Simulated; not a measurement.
## Geometry relaxation of As

The run: geometry relaxation of As (Im-3m, 1 atom in the cell). Method and program: DFT, PBE, PAW with the program's default frozen-core files, scalar-relativistic, no spin polarisation.

The structure was built on a prototype by a generator; it need not be a known phase. Its volume is 0.60 times that of the source entry. It belongs to a series of runs on one base structure; here: bcc relaxed under pressure, PAW files. Figures and captions count atoms from 1; the log counts them from 0 in places.

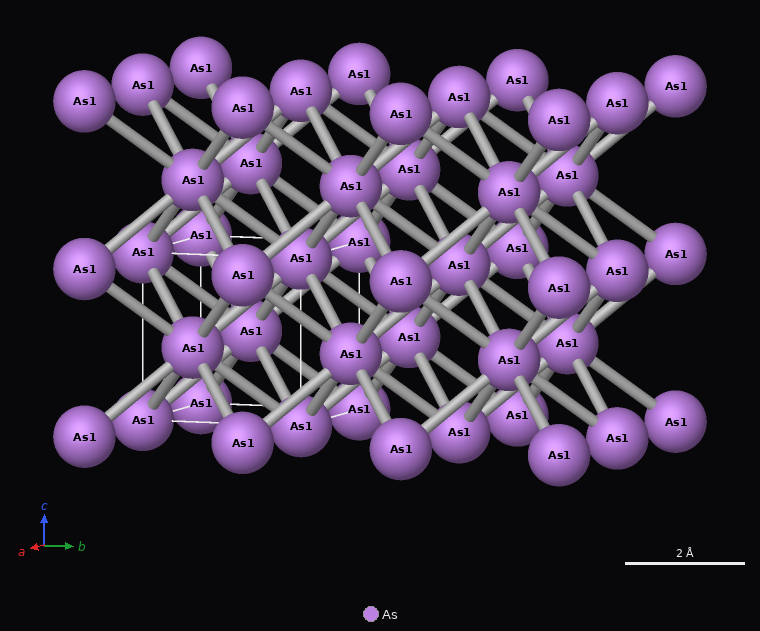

Figure 1. The starting structure (ball-and-stick view of the cell 2 times as large as that of the calculation, set on its symmetry axes, repeated 2 × 3 × 2, seen slightly off an axis; atoms are numbered from 1 in the order of the input).

The input:
```yaml
crystal:
  lattice:
    - [-1.4284105889, 1.4284105889, 1.4284105889]
    - [1.4284105889, -1.4284105889, 1.4284105889]
    - [1.4284105889, 1.4284105889, -1.4284105889]
  atoms:
    - { symbol: As, position: [0.0, 0.0, 0.0] }
kpoints:
  mp_grid: { grid: [19, 19, 19] }
scf:
  occupations: { method: fermi_dirac, width: 0.05 }
hamiltonian:
  xc: pbe
  pseudopotentials: { kind: paw }
output:
  forces: true
  stress: true
  eigenvalues: true
relax:
  f_tol: 0.005
  max_steps: 40
  cell: { p_target: 120.0, stress_tol: 0.06 }
```

Run on 1 thread of Intel Xeon (Granite Rapids), 64 GiB of memory available, shared host.

Run as:
```bash
dft run input.yaml --threads 1 --pin off --max-ram 3584MiB --backend cpu --events-out ev --progress --plain --runs-dir out
```

Output:
```
Engine: dft, x86_64-unknown-linux-gnu
Pseudopotentials: kind: paw
Pseudopotential: As, paw, valence charge 15, recommended cutoff 420 eV (normal), As.paw
Functional definition: PBE
  parameter kappa = 0.804
  parameter beta = 0.06672455060314922
  exchange = pbe_x(kappa = kappa, mu = beta*pi^2/3)
  correlation = pbe_c(beta = beta)
Crystal: 1 atoms, lattice volume = 11.658 Å³
Basis set: ecut = 420 eV, 225 PW (Γ), exchange–correlation on 36×36×36 points (8 copies of the dense FFT grid, shifted against one another)
Bands: 12, of which v1, the nominal top of the filled ones, is band 8 counted from 1 (7 counted from 0)
Symmetry: 48 space group operations
Space group: Im-3m (ITA 229), of the structure as read, at distance tolerance 2.3e-5 Å
k-points: 220 of 6859
Non-local potential: As, projectors of the file, l = 0: 2, l = 1: 2, l = 2: 3, l = 3: 1
PAW form: soft (Blöchl's): semilocal exchange-correlation on the pseudo side does not see the compensation charge
PAW one-centre angular grid: As, 590 points (default); XC on 64 Gauss nodes
Initial density: superposition of atomic densities (neutral atoms: chi_scale 0, normalization atom), corrected by the library's trained network
Initial wavefunctions: pseudopotential atomic-orbital guess
Functional: x = pbe(κ = 0.804, μ = 0.2195149727645171), c = pbe(β = 0.06672455060314922)
SCF iter   1: F=—  HF=-4853.984389 eV  |F-HF|=—  |Δ(HF+E_count)|=         —  Δρ=3.03e-3  dr2=4.61e-4  ethr=1.77e-3  ⟨swp⟩=5.4  Hψ=15731  notcnv=0
preconditioner: auto → none  [metal: Δε(μ)=0.039 eV  Ē_g=38.706 eV  σ=0.050 eV  W_gap=0.19  n_scr=0 (ndim 8)  ℏωp=42.1 eV  f_vac=0.000  D(μ)=0.31/eV (n_scr^D=0)]
SCF iter   2: F=—  HF=-4853.984066 eV  |F-HF|=—  |Δ(HF+E_count)|=   3.23e-4  Δρ=1.72e-3  dr2=1.54e-4  ethr=3.07e-6  ⟨swp⟩=2.0  Hψ=5525  notcnv=0  defer=16
SCF iter   3: F=—  HF=-4853.984017 eV  |F-HF|=—  |Δ(HF+E_count)|=   4.89e-5  Δρ=4.09e-4  dr2=1.41e-5  ethr=1.03e-6  ⟨swp⟩=2.0  Hψ=5108  notcnv=0  defer=16
SCF iter   4: F=—  HF=-4853.983971 eV  |F-HF|=—  |Δ(HF+E_count)|=   4.52e-5  Δρ=1.56e-4  dr2=1.99e-6  ethr=9.39e-8  ⟨swp⟩=2.0  Hψ=4201  notcnv=0  defer=16
SCF iter   5: F=—  HF=-4853.983968 eV  |F-HF|=—  |Δ(HF+E_count)|=   3.58e-6  Δρ=2.63e-5  dr2=4.74e-8  ethr=1.33e-8  ⟨swp⟩=2.0  Hψ=4203  notcnv=0  defer=16
SCF iter   6: F=-4853.983968 eV  HF=-4853.983968 eV  |F-HF|=2.59e-9  |Δ(HF+E_count)|=   1.33e-7  Δρ=2.63e-6  dr2=4.30e-10  ethr=3.16e-10  ⟨swp⟩=5.4  Hψ=11975  notcnv=0
SCF 1 converged in 6 iterations: F = -4853.983968 eV  dr2 = 4.30e-10
  greatest PAW one-centre occupation: 1.000 electrons in one spin orbital (limit 2), on the As atom at site 0 (counted from 0), in its partial waves of l = 2
relax step   1: F+E_penalty+E_count = -4853.98396770 eV  Δ(F+E_penalty+E_count) = +0.000e0 eV  max|allowed force component| = 0.000e0 eV/Å  Δτ_max = 0.0000 Å  P = +115.262 GPa  Ω = 11.658 Å³  (6 SCF iters, dr2 threshold 1.00e-7 eV, accepted)
Crystal: 1 atoms, lattice volume = 11.478 Å³
Initial density: handed on by an earlier stage of this run
Initial wavefunctions: those handed on with the density
iter 1 solved again at ethr=1.06e-7 eV; its pass at ethr=3.10e-3 eV (dr2=1.59e-5 eV) is discarded
SCF iter   1: F=—  HF=-4853.850495 eV  |F-HF|=—  |Δ(HF+E_count)|=         —  Δρ=5.87e-4  dr2=1.63e-5  ethr=1.06e-7  ⟨swp⟩=2.4  Hψ=20561  notcnv=0
preconditioner: auto → none  [metal: Δε(μ)=0.052 eV  Ē_g=38.902 eV  σ=0.050 eV  W_gap=0.25  n_scr=0 (ndim 8)  ℏωp=42.4 eV  f_vac=0.000  D(μ)=0.33/eV (n_scr^D=0)]
SCF iter   2: F=—  HF=-4853.850509 eV  |F-HF|=—  |Δ(HF+E_count)|=   1.36e-5  Δρ=3.17e-4  dr2=5.10e-6  ethr=1.06e-7  ⟨swp⟩=2.0  Hψ=3772  notcnv=0
SCF iter   3: F=—  HF=-4853.850517 eV  |F-HF|=—  |Δ(HF+E_count)|=   8.35e-6  Δρ=8.10e-5  dr2=2.80e-7  ethr=3.40e-8  ⟨swp⟩=2.3  Hψ=3496  notcnv=0
SCF iter   4: F=-4853.850518 eV  HF=-4853.850518 eV  |F-HF|=5.07e-9  |Δ(HF+E_count)|=   6.90e-7  Δρ=5.99e-6  dr2=1.82e-9  ethr=6.67e-10  ⟨swp⟩=5.1  Hψ=12704  notcnv=0
SCF 2 converged in 4 iterations: F = -4853.850518 eV  dr2 = 1.82e-9
relax step   2: F+E_penalty+E_count = -4853.85051763 eV  Δ(F+E_penalty+E_count) = +1.335e-1 eV  max|allowed force component| = 0.000e0 eV/Å  Δτ_max = 0.0000 Å  P = +122.899 GPa  Ω = 11.478 Å³  energy of the carried Pulay correction = +6.182e-5 eV  (4 SCF iters, dr2 threshold 1.00e-7 eV, accepted)
Crystal: 1 atoms, lattice volume = 11.546 Å³
iter 1 solved again at ethr=1.62e-8 eV; its pass at ethr=3.10e-3 eV (dr2=2.44e-6 eV) is discarded
SCF iter   1: F=—  HF=-4853.901699 eV  |F-HF|=—  |Δ(HF+E_count)|=         —  Δρ=2.23e-4  dr2=2.41e-6  ethr=1.62e-8  ⟨swp⟩=2.4  Hψ=20000  notcnv=0
preconditioner: auto → none  [metal: Δε(μ)=0.027 eV  Ē_g=38.849 eV  σ=0.050 eV  W_gap=0.13  n_scr=0 (ndim 8)  ℏωp=42.3 eV  f_vac=0.000  D(μ)=0.33/eV (n_scr^D=0)]
SCF iter   2: F=—  HF=-4853.901700 eV  |F-HF|=—  |Δ(HF+E_count)|=   1.23e-6  Δρ=1.21e-4  dr2=7.65e-7  ethr=1.60e-8  ⟨swp⟩=2.0  Hψ=3769  notcnv=0
SCF iter   3: F=-4853.901701 eV  HF=-4853.901701 eV  |F-HF|=1.02e-7  |Δ(HF+E_count)|=   1.14e-6  Δρ=3.28e-5  dr2=4.73e-8  ethr=6.67e-10  ⟨swp⟩=3.1  Hψ=10169  notcnv=0
SCF 3 converged in 3 iterations: F = -4853.901701 eV  dr2 = 4.73e-8
relax step   3: F+E_penalty+E_count = -4853.90170139 eV  Δ(F+E_penalty+E_count) = -5.118e-2 eV  max|allowed force component| = 0.000e0 eV/Å  Δτ_max = 0.0000 Å  P = +119.969 GPa  Ω = 11.546 Å³  energy of the carried Pulay correction = +3.846e-5 eV  (3 SCF iters, dr2 threshold 1.00e-7 eV, accepted)
Initial wavefunctions: pseudopotential atomic-orbital guess (no wavefunctions were taken with the density)
iter 1 solved again at ethr=4.42e-8 eV; its pass at ethr=3.10e-3 eV (dr2=6.64e-6 eV) is discarded
SCF iter   1: F=—  HF=-4853.901664 eV  |F-HF|=—  |Δ(HF+E_count)|=         —  Δρ=3.37e-5  dr2=4.72e-8  ethr=4.42e-8  ⟨swp⟩=2.2  Hψ=22229  notcnv=0
preconditioner: auto → none  [metal: Δε(μ)=0.027 eV  Ē_g=38.848 eV  σ=0.050 eV  W_gap=0.13  n_scr=0 (ndim 8)  ℏωp=42.3 eV  f_vac=0.000  D(μ)=0.33/eV (n_scr^D=0)]
SCF iter   2: F=—  HF=-4853.901664 eV  |F-HF|=—  |Δ(HF+E_count)|=   4.88e-7  Δρ=1.77e-5  dr2=1.27e-8  ethr=3.14e-10  ⟨swp⟩=1.5  Hψ=3097  notcnv=0
SCF iter   3: F=—  HF=-4853.901664 eV  |F-HF|=—  |Δ(HF+E_count)|=   4.09e-8  Δρ=6.54e-7  dr2=2.12e-11  ethr=8.48e-11  ⟨swp⟩=2.6  Hψ=4081  notcnv=0
SCF iter   4: F=-4853.901664 eV  HF=-4853.901664 eV  |F-HF|=3.64e-12  |Δ(HF+E_count)|=  3.64e-12  Δρ=7.65e-8  dr2=3.29e-13  ethr=1.00e-12  ⟨swp⟩=4.7  Hψ=9257  notcnv=0
SCF 4 converged in 4 iterations: F = -4853.901664 eV  dr2 = 3.29e-13
relax step   4: F+E_penalty+E_count = -4853.90166391 eV  Δ(F+E_penalty+E_count) = +3.747e-5 eV  max|allowed force component| = 0.000e0 eV/Å  Δτ_max = 0.0000 Å  P = +119.972 GPa  Ω = 11.546 Å³  stress off target by 2.76e-2 GPa  SCF on the basis re-selected at this cell (its energy is not comparable with the rows above)  (4 SCF iters)
```

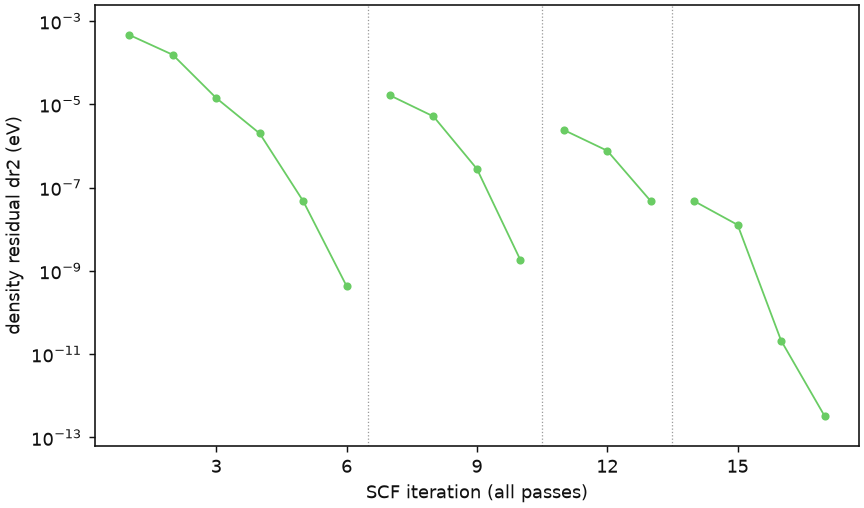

Figure 2. Convergence of the self-consistent field: density residual dr2 against the SCF iteration. The dotted lines part the SCF passes of the relaxation: geometry steps, rejected trials and re-solves on a re-selected basis. The passes take 6, 4, 3 and 4 iterations.

```
basis re-selected at this cell: Δ(F+E_penalty+E_count) = +3.747e-5 eV, ΔP = +0.004 GPa vs the last step (what re-selecting the basis moved, of the pressure what is left beyond the Pulay correction that the steps carried, after the strain that the cell walked since its last selection, with what the two solves' SCF thresholds leave and, on support functions, any second-order correction that the steps lacked; it is no measure of the basis error at this ecutwfc). This SCF's stress stands 2.76e-2 GPa from its target on what of the cell is left free (relax.cell.stress_tol is 6.00e-2 GPa) and its largest allowed force component is 0.00e0 eV/Å (relax.f_tol is 5.00e-3 eV/Å): within both
SCF converged after 4 iterations
Free energy (F): -4853.901664 eV
Harris-Foulkes:  -4853.901664 eV  (|F-HF|=3.64e-12)
Internal energy: -4853.898965 eV  (E = F + TS)
E sigma→0 (E₀):  -4853.900315 eV
Entropy (-TS):   -0.002699 eV (-2.699 meV/atom)
Fermi energy:    23.403685 eV
--- Per-component energies (eV) ---
  E_band       = -57.701776
  E_kinetic    = 114.387394
  E_local      = -968.550780  (includes V_loc(G=0)·N_el)
  E_nonlocal   = -669.970119
  E_hartree    = 659.792301
  E_xc         = -84.531080
  E_vxc        = -86.326017  (∫ρ·V_xc dr)
  E_paw        = -1834.740864  (= ΣΔE_a)
  E_vpaw       = 233.173150  (= ΣTr[D̂ρ^β])
  E_aug_tail   = 0.000008  (compensation charges beyond the density's cutoff)
  E_ewald      = -2070.285825
  E_smearing   = -0.002699  (= −TS)
  E_closure    = 0.000000  (closes the sum)
  Σ components = -4853.901664   (vs F -4853.901664, Δ=0.00e0)
--- Forces (eV/Å), atoms counted from 1 ---
  atom   1  As     0.00000000    -0.00000000    -0.00000000
  max |Σ_I F_I| component: 6.16e-32 eV/Å
--- Stress (GPa, compression-positive) ---
      119.972357       0.000000       0.000000
       -0.000000     119.972357       0.000000
        0.000000      -0.000000     119.972357
  P = ⅓ Tr σ = 119.9724 GPa (1199.724 kbar)
--- Band table (eV; the first three rows and the last of 220) ---
  k-point 0: bands = ["-13.4430", "-13.4430", "-13.4430", "-13.2755", "-13.2755", "2.4808", "34.7391", "34.7391", "34.7391", "39.8073", "39.8073", "39.8073"]
  k-point 1: bands = ["-13.4447", "-13.4408", "-13.4357", "-13.2774", "-13.2757", "2.5852", "33.7152", "34.1304", "34.5758", "38.9489", "39.2613", "40.5912"]
  k-point 2: bands = ["-13.4495", "-13.4350", "-13.4146", "-13.2824", "-13.2761", "2.8987", "31.3374", "32.8882", "34.1047", "37.6231", "38.0973", "40.8713"]
  k-point 219: bands = ["-13.4849", "-13.4833", "-13.1967", "-13.1967", "-13.1961", "18.5802", "19.6976", "19.6976", "20.9517", "25.3336", "25.7783", "53.9033"]
--- Relaxed structure (3 steps of the walk, 3 accepted, 1 SCFs on fresh bases) ---
  F+E_penalty+E_count = -4853.90166391 eV   max|allowed force component| = 0.000e0 eV/Å   (the final SCF, on the basis selected at the relaxed cell)
  cell:  # Å, volume = 11.5457 Å³
    - [-1.4238162118967779, 1.4238162118967779, 1.4238162118967779]
    - [1.4238162118967779, -1.4238162118967779, 1.4238162118967779]
    - [1.4238162118967779, 1.4238162118967779, -1.4238162118967779]
  atoms:
    - { symbol: As, position: [0.0, 0.0, 0.0] }
```

Trajectory as extended XYZ (Å, eV, eV/Å), 4 frames, from step=1 to step=4:
```
1
Lattice="-1.4284 1.4284 1.4284 1.4284 -1.4284 1.4284 1.4284 1.4284 -1.4284" Properties=species:S:1:pos:R:3:forces:R:3 step=1 energy=-4853.98397 pressure_GPa=115.26
As    0.0000    0.0000    0.0000    0.0000   0.0000   0.0000
1
Lattice="-1.4210 1.4210 1.4210 1.4210 -1.4210 1.4210 1.4210 1.4210 -1.4210" Properties=species:S:1:pos:R:3:forces:R:3 step=2 energy=-4853.85052 pressure_GPa=122.90
As    0.0000    0.0000    0.0000    0.0000   0.0000   0.0000
1
Lattice="-1.4238 1.4238 1.4238 1.4238 -1.4238 1.4238 1.4238 1.4238 -1.4238" Properties=species:S:1:pos:R:3:forces:R:3 step=3 energy=-4853.90170 pressure_GPa=119.97
As    0.0000    0.0000    0.0000    0.0000   0.0000   0.0000
1
Lattice="-1.4238 1.4238 1.4238 1.4238 -1.4238 1.4238 1.4238 1.4238 -1.4238" Properties=species:S:1:pos:R:3:forces:R:3 step=4 energy=-4853.90166 pressure_GPa=119.97
As    0.0000    0.0000    0.0000    0.0000   0.0000   0.0000
```

Key numbers:

| quantity | value |
| --- | --- |
| outcome | converged |
| space group (tolerance 0.01 Å) | Im-3m (229) |
| electrons treated | 15 |
| free energy | −4853.9017 eV |
| Fermi energy | 23.404 eV |
| pressure | 119.97 GPa |
| final volume | 11.55 Å³ |
| largest force (length of the vector) at the end | under 0.001 eV/Å |
| final cell | a = 2.466 Å, b = 2.466 Å, c = 2.466 Å, α = 109.47°, β = 109.47°, γ = 109.47° |
| wall time | 4.3 s |
| peak memory | 0.36 GiB |

Notes:

The cell was relaxed to the target pressure of the input; what is minimised is then the enthalpy E + pV.
